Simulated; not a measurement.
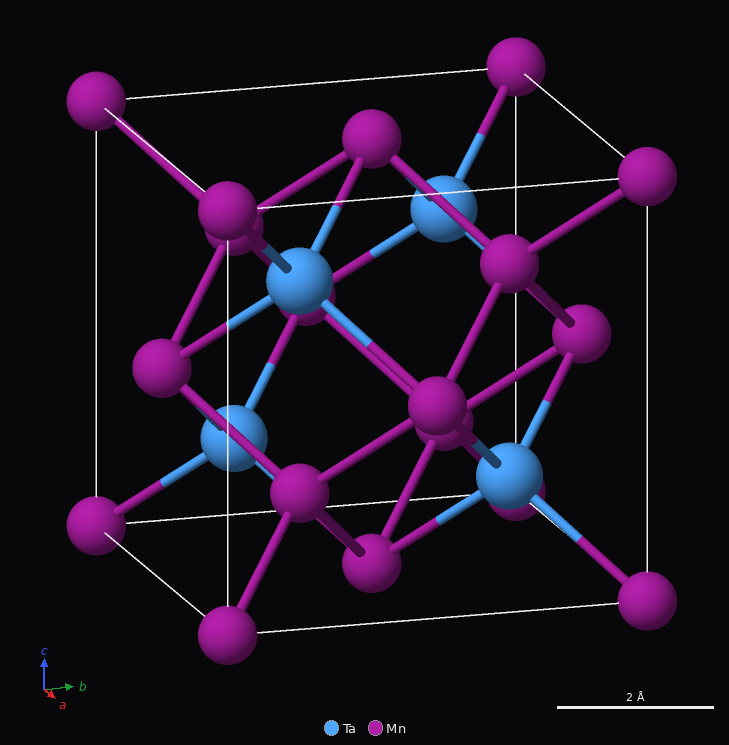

Shown here is a ball-and-stick view of the crystal, taken slightly off an axis. The frame is the conventional unit cell; atoms at its boundary are shown with their periodic copies. Cell: a = 5.67 Å, b = 5.67 Å, c = 5.67 Å, α = 90.00°, β = 90.00°, γ = 90.00°.

The cell started as a random cell made by a generator, so it need not be a real form of the compound. Earlier steps of the study may have refined or changed the cell and positions. The program was used for an electronic-structure calculation on it.

### Explain the picture.

Formula: TaMn2. It belongs to space group F-43m (No. 216) and has a face-centred cubic lattice. In the cell are 4 Ta, 8 Mn, which makes 4 formula units. Neighbours within bonding distance: Ta 4 and Mn 4 to 8 (mean 6.0). Some metal-metal contacts may not be counted.

Method: DFT PBE, scalar-relativistic, plane waves, PAW; a 420 eV plane-wave basis, k-points about 0.14 Å⁻¹ apart, Gaussian smearing of 0.1 eV, no spin polarisation (a spin-restricted run, not always the ground state).

### Classify it as metallic or gapped, with the value.

No gap: in this calculation bands cross the Fermi level.

### What does a Bader analysis give?

Ta +0.88 e; Mn -0.81 to -0.07 e.

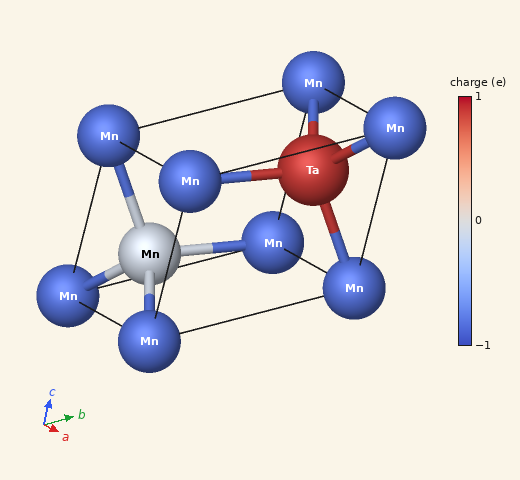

The atoms coloured by those charges. The run's cell of 3 atoms is drawn, so axes and origin can differ from the first picture.

### Does this geometry sit at a stationary point of the energy?

Yes. All forces vanish to within 0.01 eV/Å. The pressure is 0.0 GPa, close to zero.

Run time: the PBE single point behind this (3 atoms in its input) took 20 s of wall time on 4 threads of Arm Neoverse V1, with a peak memory of 0.46 GiB. Launch command: `dft run input.yaml --threads 4 --pin off --max-ram 8192MiB --backend cpu --events-out ev --progress --plain --runs-dir out`. The host was shared, so the time is rough. The program was a development build.
